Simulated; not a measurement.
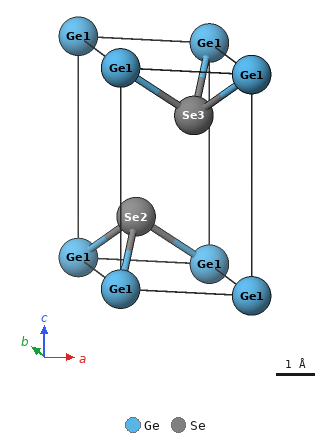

Figure 1. The input geometry (ball-and-stick view of the cell of the calculation, seen slightly off an axis; atoms are numbered from 1 in the order of the input). An atom can appear more than once, as a periodic image.

## GeSe$_{2}$: single-point calculation

System: GeSe$_{2}$ (P-3m1, 3 atoms in the cell).
Method: DFT, r2SCAN, plane waves, PAW, no spin polarisation.

The structure was built on a prototype by a generator. The geometry comes from this level: r2scan-rvv10. It belongs to a series of runs on one base structure; here: basis.ecutrho_ratio = 12. Figures and captions count atoms from 1; the log counts them from 0 in places.

**Input file**
```yaml
crystal:
  lattice:
    - [3.5983186818, 0.0, 0.0]
    - [-1.7991593409, 3.1162353894, 0.0]
    - [0.0, 0.0, 6.1461565839]
  atoms:
    - { symbol: Ge, position: [0.0, 0.0, 0.0] }
    - { symbol: Se, position: [0.3333333333, 0.6666666667, 0.2423790625] }
    - { symbol: Se, position: [0.6666666667, 0.3333333333, 0.7576209375] }
kpoints:
  mp_grid: { grid: [6, 6, 4] }
hamiltonian:
  xc: r2scan
scf:
  occupations: { method: fermi_dirac, width: 0.02 }
  n_extra_bands: 4
  max_iter: 54
output:
  forces: true
  stress: true
  eigenvalues: true
basis:
  ecutrho_ratio: 12
```

Hardware: 4 threads of Arm Neoverse N1, 112 GiB of memory available, shared host.

Launch command:
```bash
dft run input.yaml --threads 4 --pin off --max-ram 3686MiB --backend cpu --events-out ev --progress --plain --runs-dir out
```

**The program's output**
```
scf.n_extra_bands = 4 over 23 filled bands (N_el = 46.0): the run solves 27 bands
Engine: dft, aarch64-unknown-linux-gnu
Pseudopotentials: kind: paw
Pseudopotential: Ge, paw, valence charge 14, recommended cutoff 500 eV (meta_gga), Ge.paw
Pseudopotential: Se, paw, valence charge 16, recommended cutoff 500 eV (meta_gga), Se.paw
Functional definition: r2SCAN
  parameter k0 = 0.174
  parameter k1 = 0.065
  parameter a1 = 4.9479
  exchange = r2scan_x(k0 = k0, k1 = k1, a1 = a1)
  correlation = r2scan_c
Crystal: 3 atoms, lattice volume = 68.918 Å³
Basis set: ecut = 500 eV, 1775 PW (Γ), exchange–correlation on 192×192×320 points (64 copies of the dense FFT grid, shifted against one another)
Bands: 27, of which v1, the nominal top of the filled ones, is band 23 counted from 1 (22 counted from 0)
Symmetry: 12 space group operations
Space group: P-3m1 (ITA 164), of the structure as read, at distance tolerance 4.1e-5 Å
k-points: 24 of 144
Non-local potential: Ge, projectors of the file, l = 0: 2, l = 1: 2, l = 2: 3, l = 3: 1
Non-local potential: Se, projectors of the file, l = 0: 2, l = 1: 2, l = 2: 3, l = 3: 1
PAW form: soft (Blöchl's): semilocal exchange-correlation on the pseudo side does not see the compensation charge
PAW frozen core: Ge, regenerated for the run's functional (the file was generated under x = pbe(κ = 0.804, μ = 0.2195149727645171), c = pbe(β = 0.06672455060314922))
PAW frozen core: Se, regenerated for the run's functional (the file was generated under x = pbe(κ = 0.804, μ = 0.2195149727645171), c = pbe(β = 0.06672455060314922))
PAW one-centre angular grid: Ge, 590 points (default); XC on 160 Gauss nodes
PAW one-centre angular grid: Se, 590 points (default); XC on 160 Gauss nodes
Initial density: superposition of atomic densities (neutral atoms: chi_scale 0, normalization atom), corrected by the library's trained network
Initial wavefunctions: pseudopotential atomic-orbital guess
Functional: x = r2scan, c = r2scan; τ floored in thin density (d = 2e-4 eV/Å³)
SCF iter   1: F=—  HF=-15259.573463 eV  |F-HF|=—  |Δ(HF+E_count)|=         —  Δρ=7.82e-3  dr2=6.46e-2  dr2_τ=7.24e-3  ethr=1.77e-3  ⟨swp⟩=6.2  Hψ=2579  notcnv=0
preconditioner: auto → Resta (q_TF=auto, 2.551 Å⁻¹)  ε∞=4.0  [insulator: Δε(μ)=0.150 eV  Ē_g=10.359 eV  σ=0.020 eV  W_gap=0.95  n_scr=22 (ndim 8)  ℏωp=17.9 eV  f_vac=0.076  D(μ)=0.16/eV (n_scr^D=0)  ε∞_Penn≈4.0]
SCF iter   2: F=—  HF=-15259.595573 eV  |F-HF|=—  |Δ(HF+E_count)|=   2.21e-2  Δρ=3.43e-3  dr2=8.83e-3  dr2_τ=1.79e-4  ethr=1.40e-4  ⟨swp⟩=3.7  Hψ=1515  notcnv=0
SCF iter   3: F=—  HF=-15259.595544 eV  |F-HF|=—  |Δ(HF+E_count)|=   2.92e-5  Δρ=1.13e-3  dr2=6.19e-4  dr2_τ=1.20e-5  ethr=1.92e-5  ⟨swp⟩=2.0  Hψ=846  notcnv=0
SCF iter   4: F=—  HF=-15259.595685 eV  |F-HF|=—  |Δ(HF+E_count)|=   1.41e-4  Δρ=3.67e-4  dr2=7.13e-5  dr2_τ=1.32e-6  ethr=1.34e-6  ⟨swp⟩=2.4  Hψ=991  notcnv=0
SCF iter   5: F=—  HF=-15259.595711 eV  |F-HF|=—  |Δ(HF+E_count)|=   2.64e-5  Δρ=5.66e-5  dr2=2.55e-6  dr2_τ=3.63e-8  ethr=1.55e-7  ⟨swp⟩=2.4  Hψ=960  notcnv=0
SCF iter   6: F=—  HF=-15259.595712 eV  |F-HF|=—  |Δ(HF+E_count)|=   1.13e-6  Δρ=1.67e-5  dr2=3.05e-7  dr2_τ=6.48e-9  ethr=5.54e-9  ⟨swp⟩=2.0  Hψ=960  notcnv=0
SCF iter   7: F=-15259.595712 eV  HF=-15259.595712 eV  |F-HF|=1.32e-8  |Δ(HF+E_count)|=   1.80e-7  Δρ=7.80e-6  dr2=2.97e-8  dr2_τ=5.23e-10  ethr=2.17e-10  ⟨swp⟩=5.5  Hψ=2676  notcnv=0
SCF 1 converged in 7 iterations: F = -15259.595712 eV  dr2 = 2.97e-8
  greatest PAW one-centre occupation: 1.000 electrons in one spin orbital (limit 2), on the Se atom at site 2 (counted from 0), in its partial waves of l = 2
```

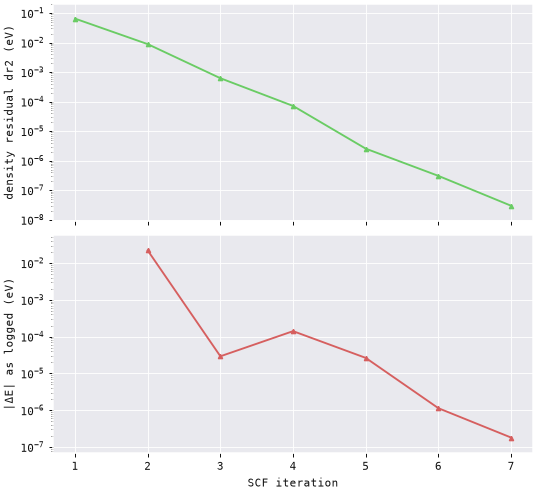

Figure 2. Convergence of the self-consistent field: density residual dr2 and size of the energy change against the SCF iteration. The residual falls at every step.

```
SCF converged after 7 iterations
Free energy (F): -15259.595712 eV
Harris-Foulkes:  -15259.595712 eV  (|F-HF|=1.32e-8)
Internal energy: -15259.595188 eV  (E = F + TS)
E sigma→0 (E₀):  -15259.595450 eV
Entropy (-TS):   -0.000524 eV (-0.175 meV/atom)
Fermi energy:    8.080360 eV
--- Per-component energies (eV) ---
  E_band       = -938.772578
  E_kinetic    = 348.760147
  E_local      = -7571.961619  (includes V_loc(G=0)·N_el)
  E_nonlocal   = -769.002342
  E_hartree    = 3616.607547
  E_xc         = -265.267532
  E_vxc        = -278.878188  (∫ρ·V_xc dr)
  E_paw        = -5886.059102  (= ΣΔE_a)
  E_vpaw       = 84.971131  (= ΣTr[D̂ρ^β])
  E_aug_tail   = -0.000002  (compensation charges beyond the density's cutoff)
  E_vtau       = 14.122496  (kinetic-family band-sum trace: ∫τ·v_τ [+ j·A + Jᵃ·Aᵃ] dr)
  E_ewald      = -4728.056978
  E_core_change = -4.615306  (= ΣΔE_core)
  E_smearing   = -0.000524  (= −TS)
  E_closure    = -0.000000  (closes the sum)
  Σ components = -15259.595712   (vs F -15259.595712, Δ=0.00e0)
--- Forces (eV/Å), atoms counted from 1 ---
  atom   1  Ge    -0.00000000     0.00000000     0.00000000
  atom   2  Se     0.00000000     0.00000000    -0.05953505
  atom   3  Se    -0.00000000    -0.00000000     0.05953505
  max |Σ_I F_I| component: 2.10e-30 eV/Å
--- Stress (GPa, compression-positive) ---
        1.122864       0.000000       0.000000
       -0.000000       1.122864       0.000000
       -0.000000       0.000000       0.718609
  P = ⅓ Tr σ = 0.9881 GPa (9.881 kbar)
--- Band table (eV; the first three rows and the last of 24) ---
  k-point 0: bands = ["-39.9536", "-39.9536", "-39.9536", "-39.9536", "-39.9264", "-39.9264", "-39.9255", "-39.9255", "-39.9148", "-39.9144", "-17.4795", "-17.4795", "-17.4478", "-17.4478", "-17.4469", "-7.4202", "-5.2029", "0.8502", "7.3173", "7.3173", "7.5901", "7.7131", "7.7131", "9.1408", "11.7538", "12.5143", "12.5143"]
  k-point 1: bands = ["-39.9536", "-39.9536", "-39.9535", "-39.9535", "-39.9263", "-39.9263", "-39.9256", "-39.9256", "-39.9148", "-39.9145", "-17.4795", "-17.4795", "-17.4478", "-17.4478", "-17.4469", "-7.3532", "-5.3721", "1.3007", "6.3989", "7.2827", "7.2827", "7.7771", "7.7771", "9.9280", "11.7038", "12.3909", "12.3909"]
  k-point 2: bands = ["-39.9536", "-39.9536", "-39.9535", "-39.9535", "-39.9262", "-39.9262", "-39.9257", "-39.9257", "-39.9147", "-39.9146", "-17.4795", "-17.4795", "-17.4478", "-17.4478", "-17.4469", "-7.2769", "-5.5434", "1.8648", "5.4334", "7.2553", "7.2553", "7.8349", "7.8349", "10.3835", "11.6406", "12.2725", "12.2725"]
  k-point 23: bands = ["-39.9528", "-39.9527", "-39.9526", "-39.9526", "-39.9267", "-39.9263", "-39.9263", "-39.9260", "-39.9137", "-39.9137", "-17.4857", "-17.4857", "-17.4469", "-17.4469", "-17.4353", "-4.5847", "-4.5847", "-0.9781", "3.1396", "3.1396", "3.5488", "7.2776", "7.2776", "9.9963", "12.8623", "12.8623", "13.9090"]
```

**Results in brief**

```json
{"quantity": "outcome", "value": "converged"}
{"quantity": "space group (tolerance 0.01 Å)", "value": "P-3m1 (164)"}
{"quantity": "electrons treated", "value": "46"}
{"quantity": "free energy", "value": "−15259.5957 eV"}
{"quantity": "Fermi energy", "value": "8.080 eV"}
{"quantity": "band gap", "value": "0.13 eV"}
{"quantity": "pressure", "value": "0.99 GPa"}
{"quantity": "largest force (length of the vector)", "value": "0.060 eV/Å"}
{"quantity": "wall time", "value": "5.1 s (CPU time 19 s)"}
{"quantity": "peak memory", "value": "1.2 GiB"}
```

Settings chosen away from the usual ones: basis.ecutrho_ratio = 12.
